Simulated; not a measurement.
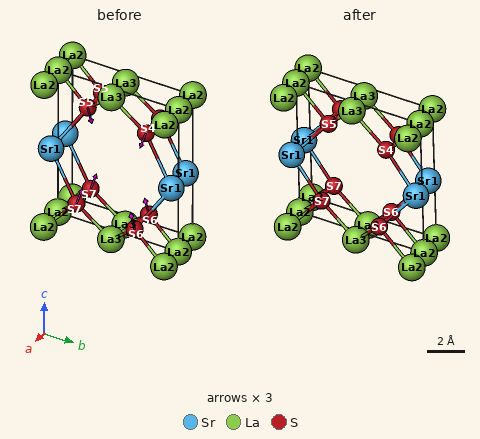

The structure of solid SrLa$_{2}$S$_{4}$ (built on the NaMn2O4-2 type type) before (left) and after (right) a relaxation, at one scale. The purple arrows give the displacements (the part carried along by the change of the cell is left out), magnified 3 times.

A ball-and-stick model of the cell of the calculation, repeated 2 × 1 × 1 with one cell outlined, seen slightly off an axis.

Method: DFT, PBEsol, plane waves, PAW. Set-up: plane-wave cutoff 420 eV; k-point mesh 6 × 4 × 4; occupations fermi dirac; smearing width 0.03 eV; no spin polarisation; cell and atoms relaxed; force threshold 0.01 eV/Å; at most 120 steps.

Question: Describe what moved and what it gained.

Answer: The energy falls by 2.267 eV per cell of the calculation in 6 accepted moves (7 points after the start). The largest force component goes from 3 to 0.0011 eV/Å. The pressure goes from 8.11 to 0.01 GPa. At 1 point the geometry stayed and the basis and grid were re-selected for the new cell (energy shift of 0.3 meV per cell of the calculation at most each time). The largest moves relative to the cell, 0.38 Å, are those of S5 and S6. S5 goes roughly along [−2 0 −3]. Sr and La stay in place. The drawn cell changes as follows: a 4.061 → 4.231 Å (+4.2 %), b 6.940 → 7.179 Å (+3.4 %), c 7.895 → 7.185 Å (−9.0 %), α 106.9° → 108.4°, β 91.1° → 90.0°, γ 93.4° → 90.0°; the volume changes by −2.4 %. Among the contacts that change: Sr1–S4 3.325 → 2.998 Å, La3–S5 2.612 → 2.923 Å, La2–S5 2.598 → 2.863 Å, Sr1–S5 3.258 → 3.043 Å. Among the angles between lasting bonds that change: S4–Sr1–S5 70.6° → 86.1°, S4–Sr1–S6 109.4° → 93.9°, Sr1–S5–La3 162.4° → 177.0°. The space group (tolerance 0.01 Å) goes from P-1 (No. 2) to P2/m (No. 10). Cost: 60 s on 4 threads of Arm Neoverse V1, on a shared host, peak memory 0.78 GiB.
